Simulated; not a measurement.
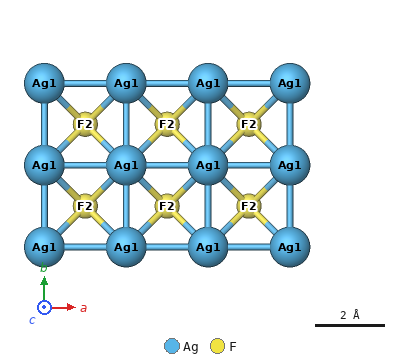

A crystal of AgF (built on the CsCl type), before the relaxation. A ball-and-stick model of the cell of the calculation, repeated 3 × 2 × 1 with one cell outlined, seen along the c axis.

These are results of DFT, PBE, plane waves, PAW, not measurements.

The input:
```yaml
crystal:
  lattice:
    - [2.3949817072, 0.0, 0.0]
    - [0.0, 2.3949817072, 0.0]
    - [0.0, 0.0, 2.3949817072]
  atoms:
    - { symbol: Ag, position: [0.0, 0.0, 0.0] }
    - { symbol: F, position: [0.5, 0.5, 0.5] }
kpoints:
  mp_grid: { grid: [10, 10, 10] }
hamiltonian:
  xc: pbe
scf:
  occupations: { method: fermi_dirac, width: 0.02 }
relax:
  f_tol: 0.005
  cell: {}
```

> Where does the relaxation end?

The atoms keep their places relative to the cell (all moves are under 0.005 Å). The volume changes by +103.6 %, with a = b = c 2.395 → 3.035 Å (+26.7 %). Among the contacts that change: Ag1–Ag1 2.395 → 3.035 Å, Ag1–F2 2.074 → 2.629 Å. The space group stays Pm-3m (No. 221). The energy falls by 7.337 eV per cell of the calculation in 13 accepted moves (17 points after the start). All forces vanish by symmetry, so only the cell relaxes. Pressure: 337.57 GPa at the start and 0.00 GPa at the end. At 4 points the geometry stayed and the basis and grid were re-selected for the new cell (energy shift of 0.613 eV per cell of the calculation at most each time).

The structure at the end:

```
Ag F
1.0
     3.03524    0.00000    0.00000
     0.00000    3.03524    0.00000
     0.00000    0.00000    3.03524
Ag F
1 1
Cartesian
  0.0000 3.0352 3.0352
  1.5176 1.5176 1.5176
```

After the run, drawn alike:

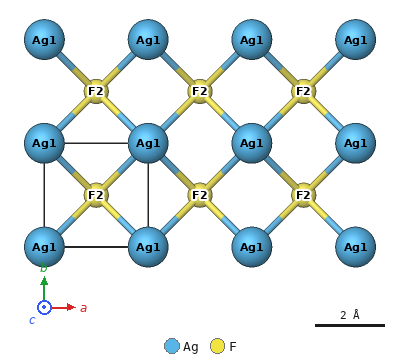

Time and hardware: the PBE relaxation behind this (2 atoms in its input) needed 44 s of wall time on 2 threads (processor not recorded). The program was a development build.
